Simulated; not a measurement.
System: zincblende SiC, space group F-43m, 2 atoms in the primitive cell, relaxed with r2SCAN.

```
Si C
1.0
     0.00000    2.17805    2.17805
     2.17805    0.00000    2.17805
     2.17805    2.17805    0.00000
Si C
1 1
Direct
  0.00000 0.00000 0.00000
  0.25000 0.25000 0.25000
```

Level of theory: PBE, built-in PAW set, no spin polarisation, no spin-orbit coupling, 10×10×10 k mesh, 420 eV cutoff, Fermi-Dirac smearing of 0.02 eV.

What does the calculation give for the electronic structure? The path is Γ–X–U|K–Γ–L–W–X.

The bands leave a gap. The gap along this path is 1.36 eV and indirect, from the valence-band top at Γ to the conduction-band bottom at X; the smallest direct gap is 4.55 eV, at X. Three bands meet at the valence-band top at Γ: it is triply degenerate (spin aside).

LDA, GGA and most meta-GGA functionals understate gaps. The cell is at 4 GPa in this functional.

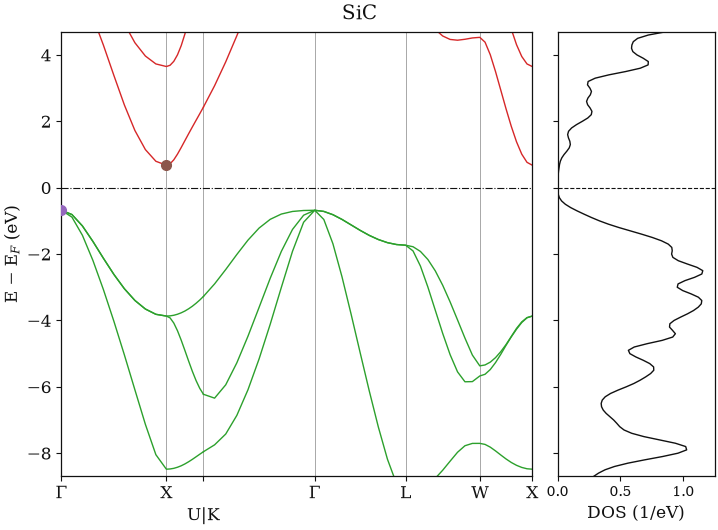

Band structure and density of states. Energies are counted from the Fermi level. The DOS curve is built from the levels of the k mesh with Gaussians 0.55 eV wide, which also blur the band edges; ripples of that width can come from the mesh.

Time and hardware: the PBE band structure behind this (2 atoms in its input) took 1.1 s of wall time on 4 threads of Arm Neoverse N1, with a peak memory of 0.27 GiB. Command: `dft run input.yaml --threads 4 --pin off --max-ram 7372MiB --backend cpu --events-out ev --progress --plain --runs-dir out`. The host was shared with other jobs. The program was a development build.
